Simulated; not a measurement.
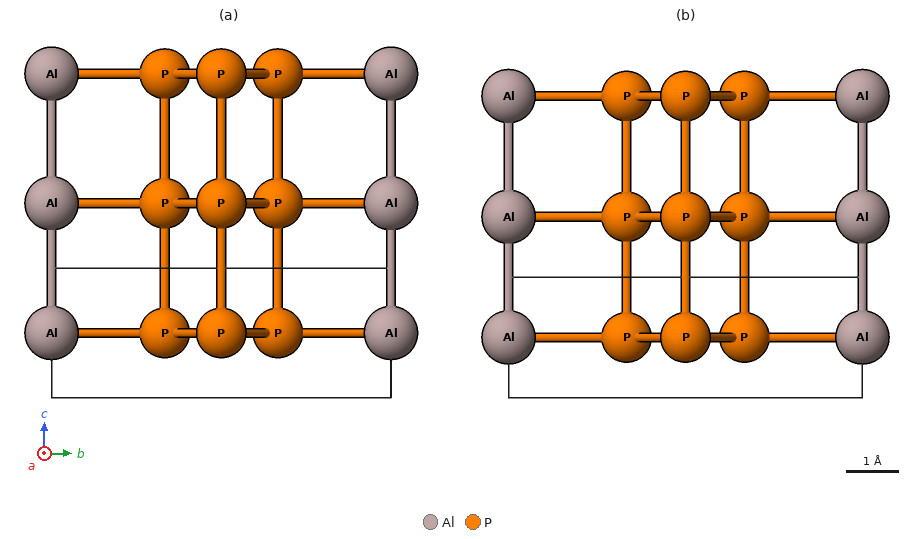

The structure of a crystal of AlP5 (a generated structure, set up in P6/mmm) (coarse preliminary run) before (left) and after (right) a relaxation, at one scale.

Style: ball-and-stick. Shown: the cell of the calculation, repeated 1 × 1 × 3 with one cell outlined, along the a axis.

All numbers below come from DFT PBE, scalar-relativistic, plane waves, PAW. Set-up: plane-wave cutoff 420 eV; k-point mesh 3 × 3 × 6; occupations gaussian; smearing width 0.1 eV; no spin polarisation; cell and atoms relaxed; force threshold 0.04 eV/Å; at most 70 steps.

Question: What changed between the two?

Answer: After 5 accepted moves (7 points after the start) the energy has fallen by 87.7 meV per atom. All forces vanish by symmetry, so only the cell relaxes. The pressure goes from −0.52 to 0.01 GPa. The line search rejected the trial step at point 3 of the run, counted from 0. At 1 point the geometry stayed and the basis and grid were re-selected for the new cell (energy shift of 0.3 meV per atom at most each time). No atom moves by more than 0.005 Å relative to the cell. Cell: a = b 7.656 → 7.982 Å (+4.2 %), c 2.532 → 2.357 Å (−6.9 %). Volume +1.2 %. Near-neighbour distances that change, for instance: P–P 2.532 → 2.357 Å, Al–Al 2.532 → 2.357 Å, P–P 2.210 → 2.304 Å. The space group stays P6/mmm (No. 191).

Limits of the set-up: the k-point mesh may be coarse for a cell with partly filled bands.

Cost: the PBE cell relaxation behind this (6 atoms in its input) took 86 s of wall time on one thread of Intel Xeon at 2.5 GHz (Skylake/Cascade Lake), with a peak memory of 0.38 GiB. Launch command: `dft run input.yaml --threads 1 --pin off --max-ram 2560MiB --backend cpu --events-out ev --progress --plain --runs-dir out`. The host was shared, and the program was a development build.
